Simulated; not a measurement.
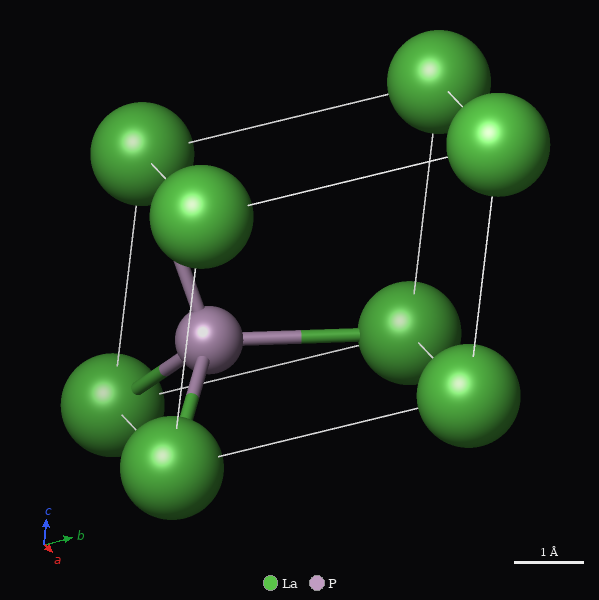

An orthographic ball-and-stick view of the structure, slightly off an axis. The simulation cell is outlined; an atom on or near a face, edge or corner is repeated at each equivalent position.

This input was run:
```yaml
crystal:
  lattice:
    - [0.0, 3.4275087149, 3.4275087149]
    - [3.4275087149, 0.0, 3.4275087149]
    - [3.4275087149, 3.4275087149, 0.0]
  atoms:
    - { symbol: La, position: [0.0, 0.0, 0.0] }
    - { symbol: P, position: [0.25, 0.25, 0.25] }
kpoints:
  mp_grid: { grid: [6, 6, 6] }
  band_path:
    path:
      - [0.0, 0.0, 0.0]
      - [-0.5, -0.5, 0.0]
      - [-0.375, -0.375, 0.25]
      - [-0.375, 0.0, 0.375]
      - [0.0, 0.0, 0.5]
      - [-0.5, -0.25, 0.25]
      - [0.25, -0.5, -0.25]
    npoints: 1
hamiltonian:
  xc: pbe
scf:
  occupations: { method: fermi_dirac, width: 0.02 }
  n_extra_bands: 4
output:
  forces: true
  stress: true
  eigenvalues: true
```
Run as:
```sh
dft run input.yaml --threads 4 --pin off --max-ram 3686MiB --backend cpu --events-out ev --progress --plain --runs-dir out
```

All computed values are from DFT, PBE, plane waves, PAW. Settings: plane-wave cutoff 420 eV, k-point mesh 6×6×6, Fermi-Dirac smearing of 0.02 eV, no spin polarisation.

Question: Is it conducting or gapped at this level?

Answer: A semiconductor at this level, with a gap of 1.58 eV, direct.

Question: What pressure does the calculation give for this cell?

Answer: The computed pressure is -3.9 GPa (stretched: it would shrink).

Its origin is a structure type filled with these elements by a generator (whether the compound takes this form wasn't checked). The cell was then strained or its atoms displaced on purpose. It was run through an electronic-structure code as a DFT input.

The PBE single point behind this (2 atoms in its input) needed 0.88 s of wall time on 4 threads (processor not recorded). The program was a development build.
